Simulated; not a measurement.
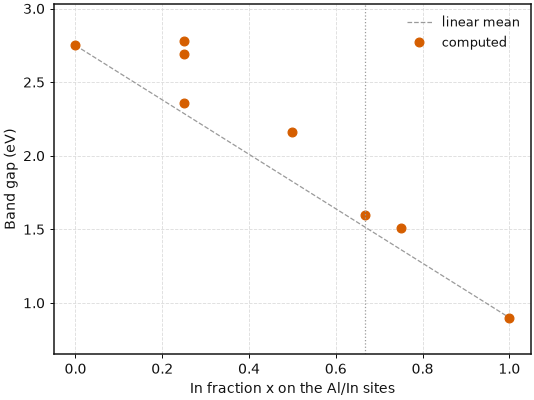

Band gap against composition for ordered alloys between AlAs (x = 0) and InAs (x = 1) on the zincblende lattice, each cell relaxed with r2SCAN. Gaps are the smallest over the k points computed, and direct or indirect in the zone of each ordered cell. Method: PBE0, built-in PAW set, no spin polarisation, no spin-orbit coupling.

| cell | x | atoms | space group | volume (Å³/atom) | gap (eV) | kind |
| --- | --- | --- | --- | --- | --- | --- |
| AlAs | 0.00 | 2 | F-43m | 22.88 | 2.75 | indirect |
| Al3InAs4 | 0.25 | 8 | I-42m (famatinite order) | 24.11 | 2.78 | direct |
| Al3InAs4 | 0.25 | 8 | P-4m2 | 24.16 | 2.69 | nearly direct |
| Al3InAs4 | 0.25 | 8 | R3m | 24.20 | 2.36 | indirect |
| AlInAs2 | 0.50 | 8 | I-42d (chalcopyrite order) | 25.44 | 2.16 | direct |
| AlIn2As3 | 0.67 | 6 | I-4m2 | 26.46 | 1.60 | direct |
| AlIn3As4 | 0.75 | 8 | P-43m (luzonite order) | 26.94 | 1.51 | direct |
| InAs | 1.00 | 2 | F-43m | 28.50 | 0.90 | direct |

Question: Estimate the gap of AlIn2As3 (x = 0.67, 6 atoms, space group P3m1).

Answer: The linear mean of the end compounds is 1.52 eV; the mean bowing of the other cells, −1.3 eV, turns it into 1.80 eV. The run gives 1.54 eV (direct), on the mean within 0.03 eV.

The end compounds differ in kind (AlAs indirect, InAs direct), so a band edge changes place along the series and b mixes that crossover with true bowing. The end compounds differ by 7.6 % in lattice parameter (cube root of the volume). Small ordered cells aren't random alloys; their gaps depend on the ordering. The PAW data sets were made with another functional. Spin-orbit coupling is left out, which matters for In and As. Al3InAs4, AlInAs2, AlIn2As3 and AlIn3As4: the cell was built by a generator and needn't be a form met in nature. AlAs, Al3InAs4, AlInAs2 and AlIn2As3: the k mesh is thin for exact exchange. Al3InAs4: the k mesh is coarse, so the values aren't converged, least of all with exact exchange.

Time and hardware: 9 timed runs behind this (PBE0 single point; inputs of 2 to 8 atoms) took 24 s to 5.9 min of wall time each (median 2 min), on 2 to 4 threads of various AMD EPYC and Arm Neoverse processors, plus one NVIDIA H100 GPU for 4 of the runs. Launch command of the longest: `dft run input.yaml --threads 4 --pin off --max-ram 6451MiB --backend cpu --events-out ev --progress --plain --runs-dir out`. The hosts were shared with other jobs. The program was a development build.
